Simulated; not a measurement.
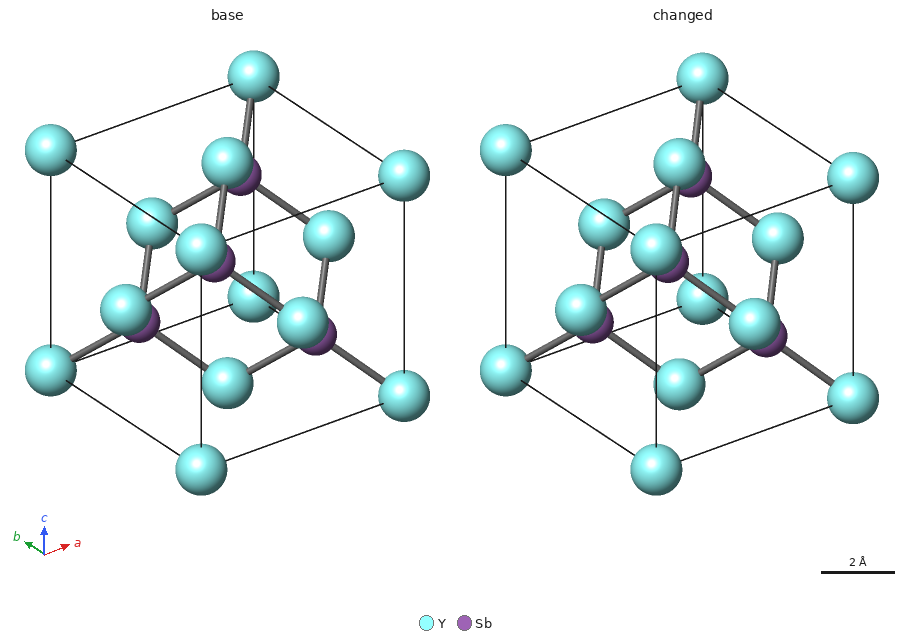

Left: crystalline YSb (built on the zincblende type) at its r2SCAN-relaxed geometry. Right: the same structure after one change, at the same scale. Style: ball-and-stick. Shown: the conventional cell (4 times the calculation's cell), from a free direction. Lengths and directions refer to the drawn axes.

Theory: DFT, HSE06, plane waves, PAW. Settings: plane-wave cutoff 420 eV; k-point mesh 4 × 4 × 4; occupations fixed; no spin polarisation.

Q: What distinguishes the right structure from the left one?

A: The cell is strained by −3.0 % along a and none across it (volume −3.0 %). The atoms were relaxed with r2SCAN under that strain, and this is a single point on that geometry.

Q: How do the computed properties respond?

A: Energy change: +5.0 meV per atom. The pressure goes from 0.0 to 1.2 GPa. All forces vanish by symmetry. Among the bonded contacts that change: Sb–Y 3.004 → 2.974 Å. The space group (tolerance 0.01 Å) goes from F-43m (No. 216) to I-4m2 (No. 119).

Time and hardware: of two timed runs behind this (HSE06 single point; inputs of 2 atoms), the shorter took 39 s of wall time and the longer 43 s, on 2 threads of Intel Xeon Platinum 8488C (Sapphire Rapids). The hosts were shared, and the program was a development build.
